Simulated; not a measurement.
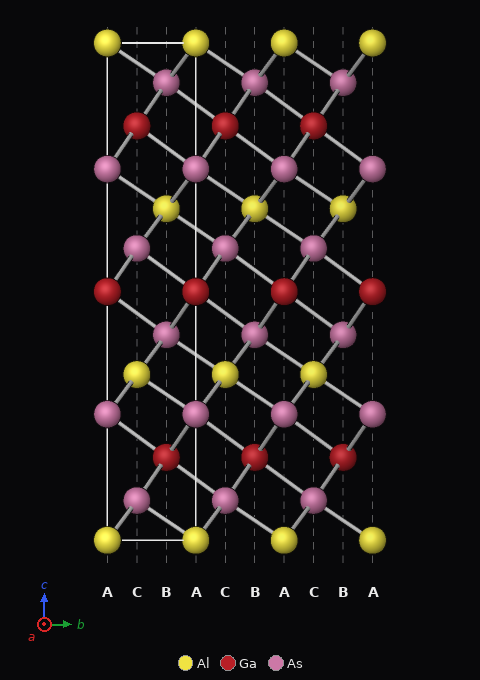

The picture looks along a close-packed row of the hexagonal mesh; c points upwards. The dashed lines mark the three columns A (0, 0), B (1/3, 2/3) and C (2/3, 1/3). The sequence starts with the first layer at or above the cell's origin.

AlGaAs₂ (space group R-3m, No. 166): the end point of a relaxation with the program, DFT, PBE, plane waves, PAW; the starting structure was generated, so it need not be a known form of this composition.

> Give the sequence of layers in one repeat, with element and column.

Al(A) – As(C) – Ga(B) – As(A) – Al(C) – As(B) – Ga(A) – As(C) – Al(B) – As(A) – Ga(C) – As(B) (twelve layers in 18.50 Å).

> How are the As layers alone stacked?

As layers alone: CABCAB, the cubic close-packed type.

> Which positions between or in the As layers do the other atoms fill?

Ga: three octahedral sites; Al: three octahedral sites (per hexagonal cell).

Heights of the layers:

```csv
layer,atoms (column),height (Å),to next (Å)
1,Al(A),0.00,1.48
2,As(C),1.48,1.61
3,Ga(B),3.08,1.61
4,As(A),4.69,1.48
5,Al(C),6.17,1.48
6,As(B),7.64,1.61
7,Ga(A),9.25,1.61
8,As(C),10.86,1.48
9,Al(B),12.33,1.48
10,As(A),13.81,1.61
11,Ga(C),15.42,1.61
12,As(B),17.02,1.48
```

Timing: the PBE relaxation behind this (4 atoms in its input) needed 31 s on 2 threads of Arm Neoverse V2. Launch command: `dft run input.yaml --threads 2 --pin off --max-ram 2211MiB --backend cpu --events-out ev --progress --plain --runs-dir out`. The host was shared, and the program was a development build.
